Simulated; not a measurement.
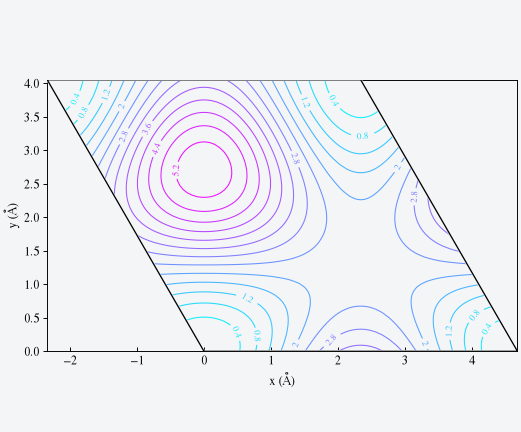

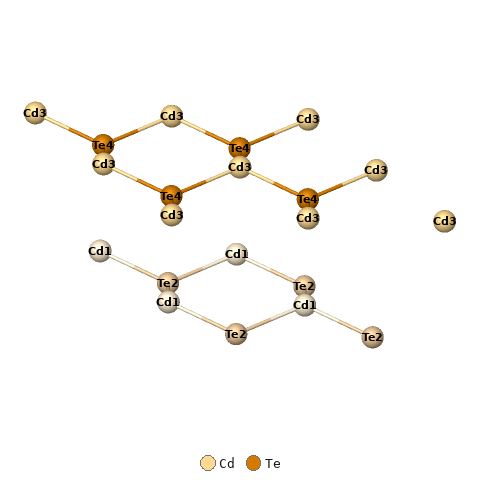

Energy landscape of a bilayer of two CdTe sheets of the honeycomb type (4 atoms in the cell). 
- The upper layer of a bilayer is slid over the lower one; relaxed at each slide: nothing; the origin of the map has Te4 above Cd1; the distance between the facing planes is held at 4.00 Å.
- Places are given modulo a cell vector. The map is drawn in real space over the plane of the slide.
- The grid has 9 × 9 points; 19 points were computed and 62 follow by symmetry.
- Energies: meV/Å², counted from the lowest grid point.
- At a held distance the lowest stacking need not be the one that binds best once the distance relaxes.
- These are results of DFT PBE+D3(BJ), scalar-relativistic, plane waves, PAW, not measurements. Settings: cutoff 420 eV, k-mesh 6×6×1, gaussian smearing 0.05 eV, no spin polarisation.

In the figure: contour lines labelled in meV/Å², the outline of one cell of the plane. Between grid points the surface is interpolated. The second picture is the structure at the lowest point; the lower layer is drawn fainter.

Q: Describe this landscape.

A: The lowest grid point is at (0/9, 0/9) of the cell vectors. The highest grid point, (3/9, 6/9) of the cell vectors, lies 5.51 meV/Å² above the lowest. On the interpolated surface the easiest way out of the lowest well to its copy in the next cell or period passes a barrier of about 2.2 meV/Å². Facing atoms of the upper layer at the lowest point: Te above Cd; at the highest: Te above Te of a deeper plane.

Each point was launched as `dft run input.yaml --threads 1 --pin off --max-ram 3072MiB --backend cpu --events-out ev --progress --plain --runs-dir out`. Time for the 19 points that were run: 3.9 min on 1 thread of Intel(R) Xeon(R) 6975P-C (Granite Rapids), on a shared host.

PAW datasets: the set soft_1.
